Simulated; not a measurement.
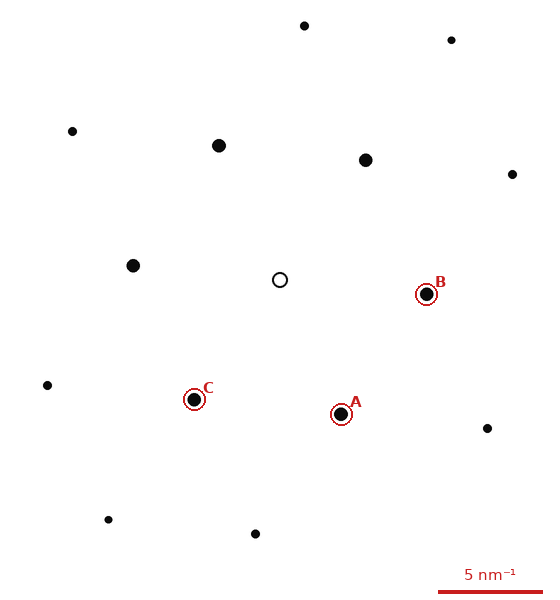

Kinematic zone-axis pattern, calculated for 120 keV electrons with B = 0.8 Å². The zone axis points towards the electron source and the pattern is seen from the source side.

The sample is W, space group Fm-3m (No. 225), a = 3.981 Å. Structure: the input geometry of an electronic-structure calculation (not necessarily at equilibrium); the starting structure was generated, so it need not be a known form of this composition.

```cif
data_structure
_symmetry_space_group_name_H-M 'Fm-3m'
_symmetry_Int_Tables_number 225
_cell_length_a 3.9813
_cell_length_b 3.9813
_cell_length_c 3.9813
_cell_angle_alpha 90.000
_cell_angle_beta 90.000
_cell_angle_gamma 90.000
_cell_volume 63.11
loop_
_atom_site_label
_atom_site_type_symbol
_atom_site_symmetry_multiplicity
_atom_site_Wyckoff_symbol
_atom_site_fract_x
_atom_site_fract_y
_atom_site_fract_z
_atom_site_occupancy
W1 W 4 a 0.00000 0.00000 0.00000 1
```

Spot A is indexed -2 0 2 and spot B 0 -2 2.

Question: What are the indices of the remaining marked spot?

Answer: C = A − B = -2 2 0 (d = 1.408 Å).

Question: Find the zone axis.

Answer: The cross product of A and B is parallel to [111]; every spot obeys hu + kv + lw = 0.

Question: What are the spacings of A and B and the angle between them?

Answer: d(A) = 1.408 Å, d(B) = 1.408 Å, and the angle is 60.0°.

The PBE single point behind this took 0.23 s (wall time) on 4 threads (processor not recorded). The program was a development build.
